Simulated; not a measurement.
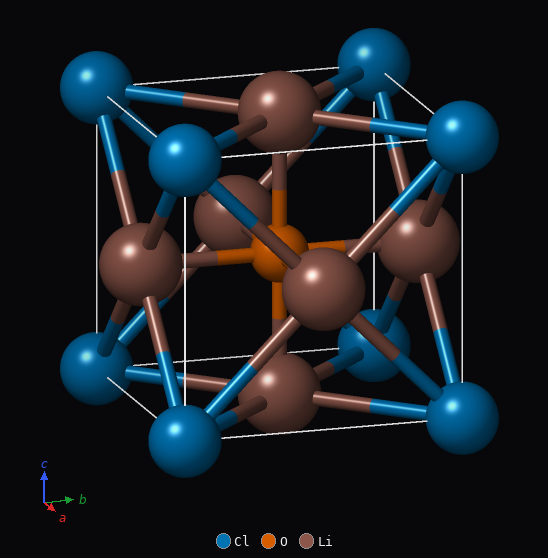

Ball-and-stick model, viewed slightly off an axis. The wireframe shows the conventional unit cell.

Li3ClO, cubic antiperovskite, space group Pm-3m (No. 221), a = 3.849 Å, b = 3.849 Å, c = 3.849 Å, α = 90.00°, β = 90.00°, γ = 90.00°. It derives from a structure type filled with these elements by a generator (whether the compound takes this form wasn't checked). Earlier steps of the study may have refined or changed the cell and positions. It was run through an electronic-structure code as a DFT input.

This one geometry was computed with an electronic-structure code (DFT, plane waves, PAW) at six levels of theory: dielectric-dependent PBE0 (fraction 1/eps_inf of PBE), PBE, r2SCANh, PBE0, r2SCAN and LDA. It was relaxed beforehand with r2SCAN.

**Which level gives the highest pressure at this volume, and what does that say about its equilibrium volume?**

Highest: PBE (1.6 GPa), which points to the largest equilibrium volume. Lowest, with the smallest volume: LDA (-3.4 GPa). Levels within 0.5 GPa of each other can't be told apart.

**How does the band gap change with the level of theory?**

LDA: a gap of 4.64 eV, direct; PBE: a gap of 4.89 eV, direct; r2SCAN: a gap of 5.61 eV, direct; r2SCANh: a gap of 6.41 eV, direct; PBE0: a gap of 7.16 eV, direct; dielectric-dependent PBE0 (fraction 1/eps_inf of PBE): a gap of 7.77 eV, direct.

**Collect the results in a table.**

| level | cutoff (eV) | k-mesh of the run's cell | gap (eV) | pressure (GPa) |
| --- | --- | --- | --- | --- |
| dielectric-dependent PBE0 (fraction 1/eps_inf of PBE) | 420 | 4×4×4 | 7.77 | -0.6 |
| PBE | 420 | 6×6×6 | 4.89 | 1.6 |
| r2SCANh | 500 | 4×4×4 | 6.41 | -0.4 |
| PBE0 | 420 | 4×4×4 | 7.16 | -0.2 |
| r2SCAN | 500 | 6×6×6 | 5.61 | 0.0 |
| LDA | 420 | 6×6×6 | 4.64 | -3.4 |

Gaps are taken on the k-mesh or band path of each run.

Run times: 6 timed runs behind this (inputs of 5 atoms) took 0.65 to 20 s of wall time each (median 8.6 s), on 4 threads of Intel Xeon Platinum 8259CL (Skylake/Cascade Lake). Of these: LDA single point, 0.65 s; PBE band structure, 0.91 s; r2SCAN single point, 1.5 s; PBE0 single point, 16 s; r2SCANh single point, 20 s. Launch command: `dft run input.yaml --threads 4 --pin off --max-ram 7372MiB --backend cpu --events-out ev --progress --plain --runs-dir out`. Each time covers all that its run computed. The hosts were shared, and the program was a development build.
